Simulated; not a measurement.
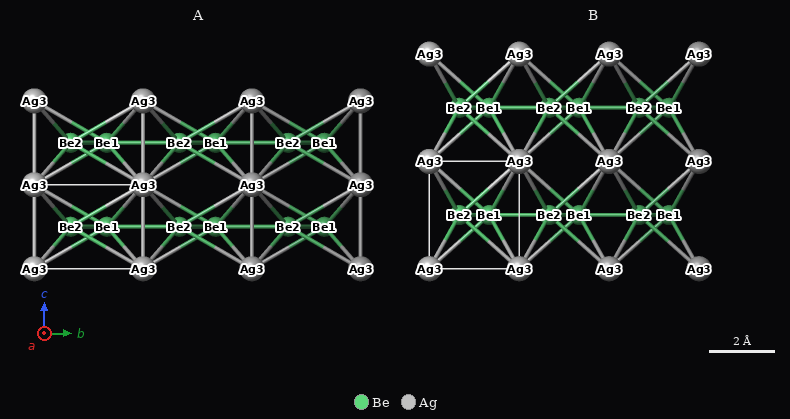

Two geometries of a crystal of Be2Ag (a generated structure, set up in P6/mmm) (coarse preliminary run), drawn at one scale. One is the start of a relaxation, the other its converged end. The picture is a ball-and-stick view of the cell of the calculation, repeated 1 × 3 × 2 with one cell outlined, seen along the a axis.

All numbers below come from DFT PBE, scalar-relativistic, plane waves, PAW. (plane-wave cutoff 420 eV; k-point mesh 6 × 6 × 6; occupations gaussian; smearing width 0.1 eV; no spin polarisation; cell and atoms relaxed; force threshold 0.04 eV/Å; at most 70 steps)

Which of the two is the end point?

Answer. Structure A is the relaxed one. No atom moves by more than 0.005 Å relative to the cell. Cell: a = b 3.231 → 3.909 Å (+21.0 %), c 3.340 → 2.613 Å (−21.8 %). Volume +14.6 %. Near-neighbour distances that change, for instance: Ag3–Ag3 3.340 → 2.613 Å, Be1–Be2 1.865 → 2.257 Å, Be1–Ag3 2.503 → 2.608 Å. The space group stays P6/mmm (No. 191). The energy falls by 1.787 eV per cell of the calculation in 10 accepted moves (13 points after the start). All forces vanish by symmetry, so only the cell relaxes. The pressure goes from 26.08 to −0.07 GPa. The line search rejected the trial step at point 11 of the run, counted from 0. At 2 points the geometry stayed and the basis and grid were re-selected for the new cell (energy shift of 37.7 meV per cell of the calculation at most each time). Cost: 15 s on 1 thread of Arm Neoverse V2, on a shared host, peak memory 0.36 GiB.
